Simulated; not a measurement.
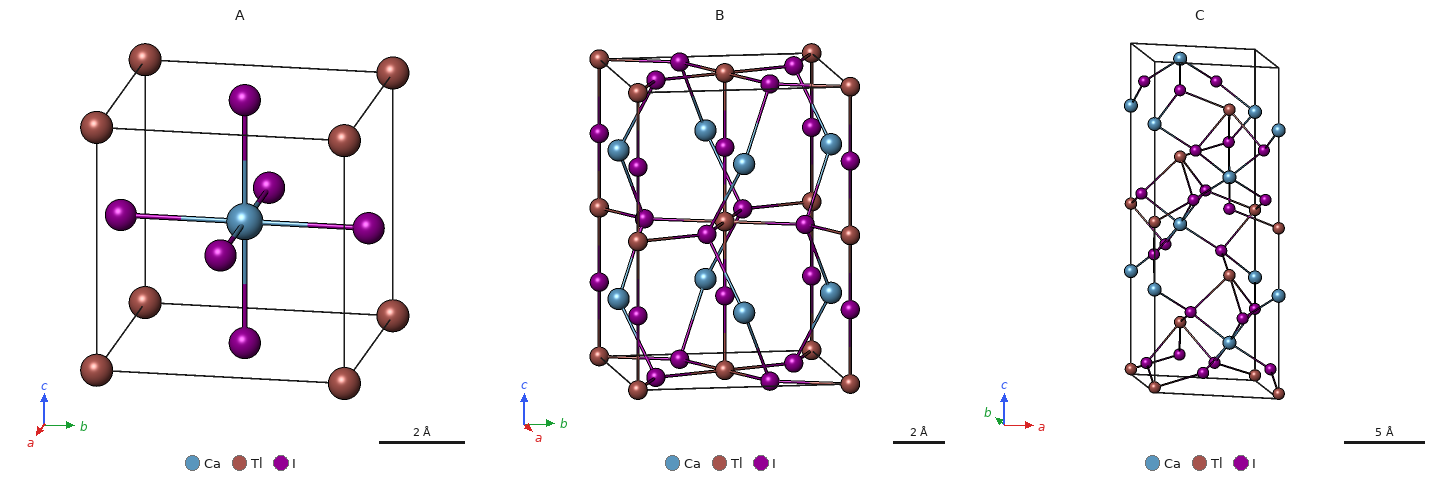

Three structures of CaTlI$_{3}$, each relaxed to rest (conventional cells in solid outline, small ones repeated, each panel with its own scale). Method: DFT, PBEsol, plane waves, PAW, without spin polarisation.

Give the type and space group of each panel.

Answer. A: cubic perovskite, Pm-3m; B: 20 atoms a cell on a body-centred tetragonal lattice, I4/mcm; C: 30 atoms a cell on a rhombohedral (trigonal R) lattice, R3c.

Which of these is lowest in energy, and how far above it do the others lie?

Answer. C, then A (+111 meV/atom) and B (+439 meV/atom), energies at zero smearing.

Collect the results in a table.

Answer.
| panel | structure | E − E(lowest) (meV/atom) | volume (Å³/atom) | gap (eV) |
| --- | --- | --- | --- | --- |
| C | R3c | 0 | 41.8 | 3.56 |
| A | Pm-3m | 111 | 43.0 | 2.45 |
| B | I4/mcm | 439 | 43.9 | 0.20 |

Some of these may be structure types tried for this composition rather than known phases, and the most stable form need not be among them. Gaps are taken on the k-mesh, the band path or extra points of each run.

Cost: 3 timed runs behind this (PBEsol relaxation; inputs of 5 to 10 atoms) needed 11 s to 4.3 min of wall time each, on 2 to 4 threads of various AMD EPYC and Intel Xeon processors. The hosts were shared, so the times are rough. The program was a development build.
